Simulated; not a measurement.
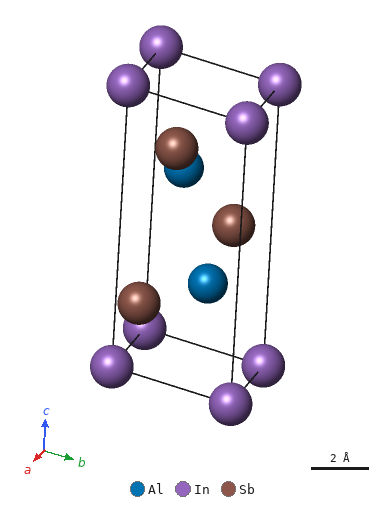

Shown here is a spheres-only view of the crystal, taken slightly off an axis. The cell (the run's own, in a reduced setting) is drawn as a box.

```
CELL_PARAMETERS angstrom
0.00000 -4.49075 0.00000
4.49075 0.00000 0.00000
-2.24537 2.24537 9.55460
ATOMIC_POSITIONS crystal
Al 0.66992 0.66992 0.33985
Al 0.33008 0.33008 0.66015
In 0.00000 0.00000 0.00000
Sb 0.59091 0.09091 0.18181
Sb 0.25000 0.75000 0.50000
Sb 0.90909 0.40910 0.81819
```

All computed values are from DFT PBE, scalar-relativistic, plane waves, PAW. Settings: a cutoff energy of 420 eV, k-points about 0.16 Å⁻¹ apart, Gaussian smearing of 0.02 eV, no spin polarisation.

Give the Bader charge of each element.

Answer. Al +1.60 e; In +0.46 e; Sb -1.59 to -1.04 e.

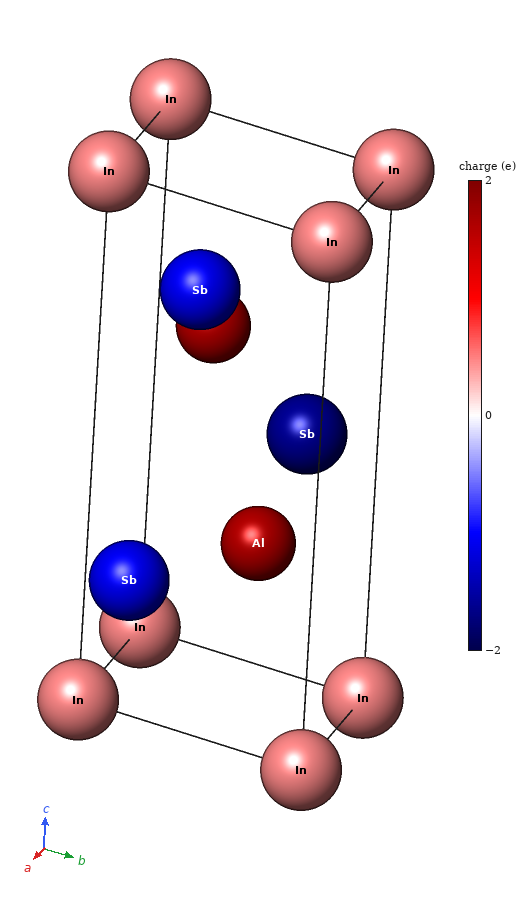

The atoms coloured by those charges.

The structure was taken from a structure type filled with these elements by a generator (whether the compound takes this form wasn't checked). Earlier steps of the study, as a rule a relaxation of our own, may have changed the cell and positions, so they can lie some per cent off the listed ones. A calculation with the program used it as input.

Cost: the PBE single point behind this (6 atoms in its input) took 94 s of wall time on 4 threads of Intel Xeon 6975P-C (Granite Rapids), with a peak memory of 2.6 GiB. Launch command: `dft run input.yaml --threads 4 --pin off --max-ram 8192MiB --backend cpu --events-out ev --progress --plain --runs-dir out`. The host was shared, so the time is rough. The program was a development build.
